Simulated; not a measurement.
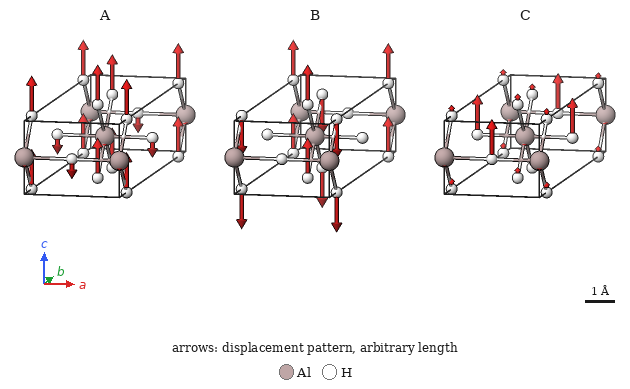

Modes of crystalline AlH3 (a generated structure), space group Cmmm (No. 65), at the zone centre. The red arrows are the displacements of the atoms (eigenvector over the root of the mass), of arbitrary overall length and sign. The picture is a ball-and-stick view of the conventional cell (2 times the calculation's cell), seen slightly off an axis. Lengths and directions refer to the drawn axes.

All numbers below come from an electronic-structure code, DFT PBE, scalar-relativistic, plane waves, PAW.

Frequencies are those without the non-analytic (LO–TO) term.

**Which are infrared-active and which Raman-active?**

A is B₁u, infrared-active by symmetry (1195 cm⁻¹). B is B₃g, Raman-active by symmetry (1016 cm⁻¹). C is B₁u, infrared-active by symmetry (594 cm⁻¹). The crystal has a centre of inversion, so no mode is both.

The PBE phonon run behind this took 7.9 min on one thread of Arm Neoverse V2, with a peak memory of 0.75 GiB. The host was shared with other jobs. The program was a development build.
